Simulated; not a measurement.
# Run report: LiBr, single-point calculation

LiBr (Fm-3m, 2 atoms in the cell), computed with DFT PBE, scalar-relativistic, plane waves, PAW, no spin polarisation.

The structure was made by a generator, so it may or may not be a known phase.

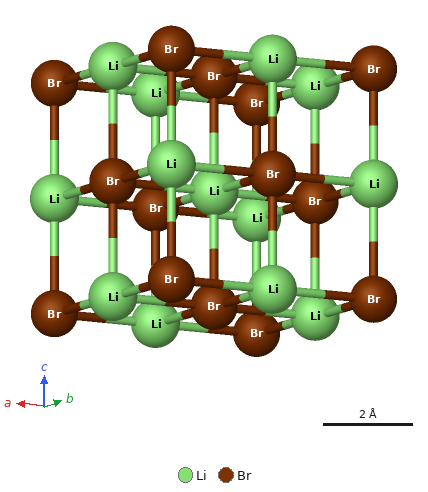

The structure (ball-and-stick view of the cell 4 times as large as that of the calculation, set on its symmetry axes, seen at an oblique angle).

**Input file**
```yaml
crystal:
  lattice:
    - [0.0, 2.6407377081, 2.6407377081]
    - [2.6407377081, 0.0, 2.6407377081]
    - [2.6407377081, 2.6407377081, 0.0]
  atoms:
    - { symbol: Li, position: [0.5, 0.5, 0.5] }
    - { symbol: Br, position: [0.0, 0.0, 0.0] }
basis:
  ecutwfc: 420
kpoints:
  mp_grid: { grid: [8, 8, 8] }
hamiltonian:
  xc: pbe
scf:
  occupations: { method: gaussian, width: 0.02 }
output:
  forces: true
  stress: true
  eigenvalues: true
```

Command:
```bash
dft run input.yaml --threads 1 --pin off --max-ram 2560MiB --backend cpu --events-out ev --progress --plain --runs-dir out
```

**What the program printed**
```
Engine: dft, aarch64-unknown-linux-gnu
Pseudopotentials: kind: paw
Pseudopotential: Li, paw, valence charge 3, recommended cutoff 420 eV (normal), Li.paw
Pseudopotential: Br, paw, valence charge 7, recommended cutoff 420 eV (normal), Br.paw
Functional definition: PBE
  parameter kappa = 0.804
  parameter beta = 0.06672455060314922
  exchange = pbe_x(kappa = kappa, mu = beta*pi^2/3)
  correlation = pbe_c(beta = beta)
Crystal: 2 atoms, lattice volume = 36.830 Å³
Basis set: ecut = 420 eV, 725 PW (Γ), exchange–correlation on 50×50×50 points (8 copies of the dense FFT grid, shifted against one another)
Bands: 9, of which v1, the nominal top of the filled ones, is band 5 counted from 1 (4 counted from 0)
Symmetry: 48 space group operations
Space group: Fm-3m (ITA 225), of the structure as read, at distance tolerance 3.3e-5 Å
k-points: 29 of 512
Non-local potential: Li, projectors of the file, l = 0: 3, l = 1: 2, l = 2: 1
Non-local potential: Br, projectors of the file, l = 0: 2, l = 1: 2, l = 2: 2
PAW form: soft (Blöchl's): semilocal exchange-correlation on the pseudo side does not see the compensation charge
PAW one-centre angular grid: Li, 110 points (default); XC on 64 Gauss nodes
PAW one-centre angular grid: Br, 110 points (default); XC on 64 Gauss nodes
Initial density: superposition of atomic densities (neutral atoms: chi_scale 0, normalization atom), corrected by the library's trained network
Initial wavefunctions: pseudopotential atomic-orbital guess
Functional: x = pbe(κ = 0.804, μ = 0.2195149727645171), c = pbe(β = 0.06672455060314922)
SCF iter   1: F=—  HF=-2990.899030 eV  |F-HF|=—  |Δ(HF+E_count)|=         —  Δρ=3.40e-4  dr2=5.08e-5  ethr=1.77e-3  ⟨swp⟩=7.1  Hψ=2009  notcnv=0
preconditioner: auto → none  [insulator: Δε(μ)=5.528 eV  Ē_g=13.531 eV  σ=0.020 eV  W_gap=1.00  n_scr=8 (ndim 8)  ℏωp=17.3 eV  f_vac=0.000  D(μ)=0.00/eV (n_scr^D=0)  ε∞_Penn≈2.6]
SCF iter   2: F=—  HF=-2990.898844 eV  |F-HF|=—  |Δ(HF+E_count)|=   1.86e-4  Δρ=2.36e-4  dr2=2.84e-5  ethr=5.08e-7  ⟨swp⟩=3.2  Hψ=788  notcnv=0
SCF iter   3: F=—  HF=-2990.898866 eV  |F-HF|=—  |Δ(HF+E_count)|=   2.24e-5  Δρ=3.39e-4  dr2=5.56e-5  ethr=2.84e-7  ⟨swp⟩=2.0  Hψ=377  notcnv=0
SCF iter   4: F=—  HF=-2990.898848 eV  |F-HF|=—  |Δ(HF+E_count)|=   1.80e-5  Δρ=1.39e-4  dr2=8.78e-6  ethr=2.84e-7  ⟨swp⟩=2.4  Hψ=361  notcnv=0
SCF iter   5: F=—  HF=-2990.898845 eV  |F-HF|=—  |Δ(HF+E_count)|=   3.15e-6  Δρ=3.33e-5  dr2=4.55e-7  ethr=8.78e-8  ⟨swp⟩=2.2  Hψ=368  notcnv=0
SCF iter   6: F=-2990.898845 eV  HF=-2990.898845 eV  |F-HF|=1.44e-8  |Δ(HF+E_count)|=   1.56e-7  Δρ=7.59e-6  dr2=2.15e-8  ethr=1.00e-9  ⟨swp⟩=3.3  Hψ=1012  notcnv=0
SCF 1 converged in 6 iterations: F = -2990.898845 eV  dr2 = 2.15e-8
  greatest PAW one-centre occupation: 1.000 electrons in one spin orbital (limit 2), on the Li atom at site 0 (counted from 0), in its partial waves of l = 0
SCF converged after 6 iterations
Free energy (F): -2990.898845 eV
Harris-Foulkes:  -2990.898845 eV  (|F-HF|=1.44e-8)
Internal energy: -2990.898845 eV  (E = F + TS)
E sigma→0 (E₀):  -2990.898845 eV
Fermi energy:    5.952523 eV
--- Per-component energies (eV) ---
  E_band       = -92.668426
  E_kinetic    = 157.290363
  E_local      = -289.007160  (includes V_loc(G=0)·N_el)
  E_nonlocal   = 37.421531
  E_hartree    = 72.628682
  E_xc         = -276.673696
  E_vxc        = -119.284080  (∫ρ·V_xc dr)
  E_paw        = -2267.654885  (= ΣΔE_a)
  E_vpaw       = -24.344898  (= ΣTr[D̂ρ^β])
  E_aug_tail   = 0.000008  (compensation charges beyond the density's cutoff)
  E_ewald      = -424.903687
  E_smearing   = -0.000000  (= −TS)
  E_closure    = 0.000000  (closes the sum)
  Σ components = -2990.898845   (vs F -2990.898845, Δ=0.00e0)
--- Forces (eV/Å), atoms counted from 1 ---
  atom   1  Li     0.00000000    -0.00000000     0.00000000
  atom   2  Br    -0.00000000     0.00000000    -0.00000000
  max |Σ_I F_I| component: 9.20e-30 eV/Å
--- Stress (GPa, compression-positive) ---
        4.342542       0.000000      -0.000000
       -0.000000       4.342542       0.000000
        0.000000      -0.000000       4.342542
  P = ⅓ Tr σ = 4.3425 GPa (43.425 kbar)
--- Band table (eV; the first three rows and the last of 29) ---
  k-point 0: bands = ["-41.0503", "-10.7061", "3.1879", "3.1879", "3.1879", "8.7171", "13.7815", "13.7815", "13.7815"]
  k-point 1: bands = ["-41.0500", "-10.6226", "2.4958", "3.1349", "3.1349", "9.2519", "13.0936", "13.6828", "13.6828"]
  k-point 2: bands = ["-41.0493", "-10.4084", "1.2012", "3.0157", "3.0157", "9.4978", "12.4997", "12.4997", "13.4724"]
  k-point 28: bands = ["-41.0477", "-9.8042", "0.5669", "0.5669", "1.8019", "11.6210", "11.9965", "12.9863", "12.9863"]
```

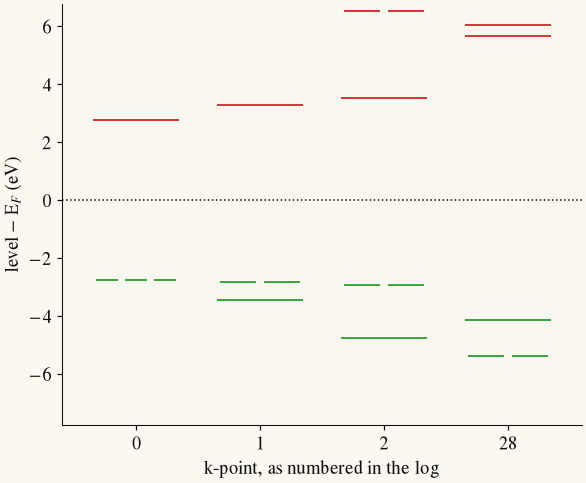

Kohn–Sham levels near the Fermi level (dotted) at the few k-points that the log prints; levels within 0.02 eV of each other stand side by side. Among these points the highest filled and lowest empty levels are 5.53 eV apart, which is the gap on the mesh.

**Summary**

| quantity | value |
| --- | --- |
| outcome | converged |
| space group (tolerance 0.01 Å) | Fm-3m (225) |
| electrons treated | 10 |
| free energy | −2990.8988 eV |
| Fermi energy | 5.953 eV |
| gap on the k-point mesh | 5.53 eV |
| pressure | 4.34 GPa |
| largest force (length of the vector) | under 0.001 eV/Å |
| hardware | 1 thread of Arm Neoverse V2, 24 GiB of memory available, shared host |
| wall time | 0.7 s |
| peak memory | 0.26 GiB |
